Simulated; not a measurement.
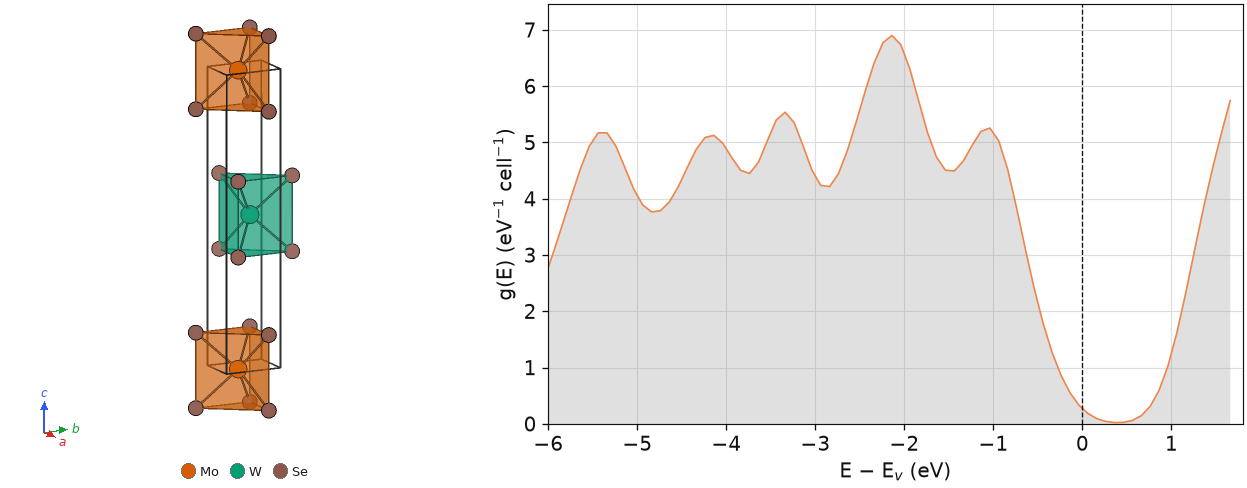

Density of states, beside the structure. Energies are counted from the top of the valence band. The DOS curve is built from the levels of the k mesh with Gaussians 0.55 eV wide, which also blur the band edges; ripples of that width can come from the mesh.

Calculation on MoWSe4, space group P-6m2 (No. 187), 6 atoms in the cell, relaxed with r2SCAN+rVV10; a = 3.302 Å, c = 13.122 Å (hexagonal axes).

Method: PBE, built-in PAW set, no spin polarisation, no spin-orbit coupling, 12×12×2 k mesh, 420 eV cutoff.

Is there a gap at the Fermi level, and how wide?

Answer. There is a gap; over the k points computed it is 0.96 eV (indirect; the smallest direct gap on the k mesh is 1.27 eV).

Where is the tallest peak of the filled states in the window?

Answer. Within the window shown, the tallest peak of the filled states lies 2.1 eV under the valence-band top, at about 6.9 states per eV and cell.

Spin-orbit coupling is left out, which matters for W, Mo and Se. LDA, GGA and most meta-GGA functionals understate gaps. The cell was built by a generator and needn't be a form met in nature.

Time and hardware: the PBE band structure behind this (6 atoms in its input) took 13 s on 4 threads of Arm Neoverse V2. Launch command: `dft run input.yaml --threads 4 --pin off --max-ram 6451MiB --backend cpu --events-out ev --progress --plain --runs-dir out`. The host was shared, so the time is rough. The program was a development build.
